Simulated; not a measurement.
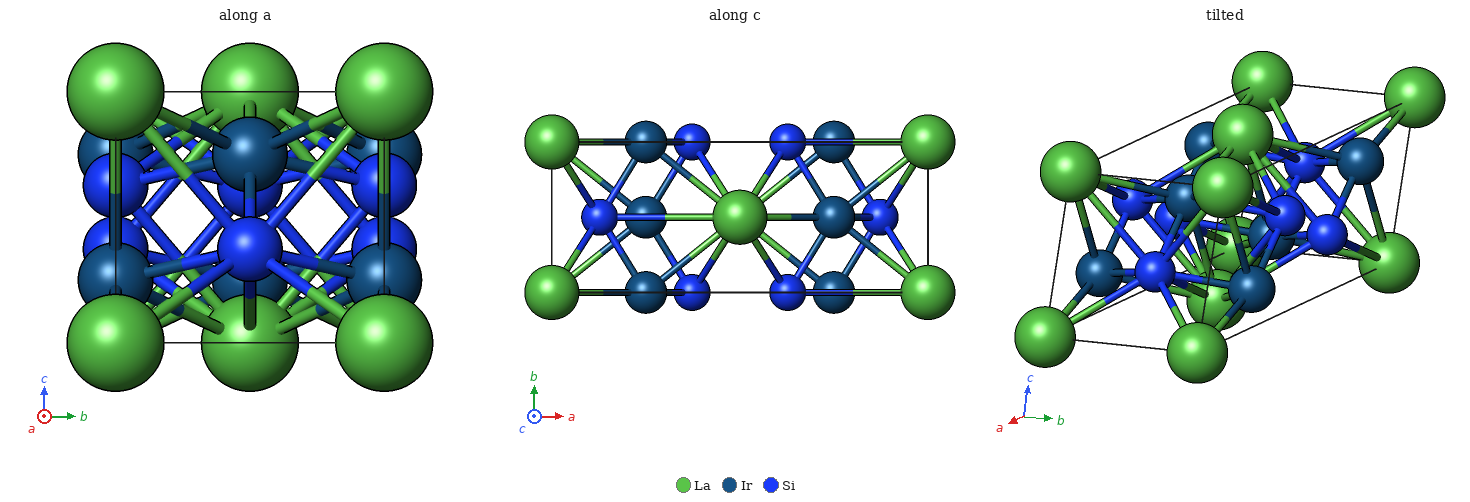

View along the a axis, along the c axis and slightly off an axis, drawn as a ball-and-stick model. Atoms at the boundary of the conventional unit cell (the box) are drawn once for each face, edge or corner they touch.

Q: Count the atoms and give the formula.

A: LaSi2Ir2. The cell holds 2 La, 4 Si, 4 Ir, counting shared atoms by their share.

Q: To which lattice type does it belong?

A: Base-centred monoclinic.

Q: Give the space group.

A: C2/m (No. 12), with La on 2a, Ir on 4i and Si on 4i.

Q: How far does the bonding extend?

A: The bonds build a three-dimensional framework.

Provenance: a structure type known for this compound. The cell was then strained or its atoms displaced on purpose. It was the input of a calculation with the program.

The PBE single point with spin-orbit coupling behind this (5 atoms in its input) took 85 s on 4 threads of Intel Xeon Platinum 8488C (Sapphire Rapids), with a peak memory of 2.4 GiB. The host was shared, and the program was a development build.
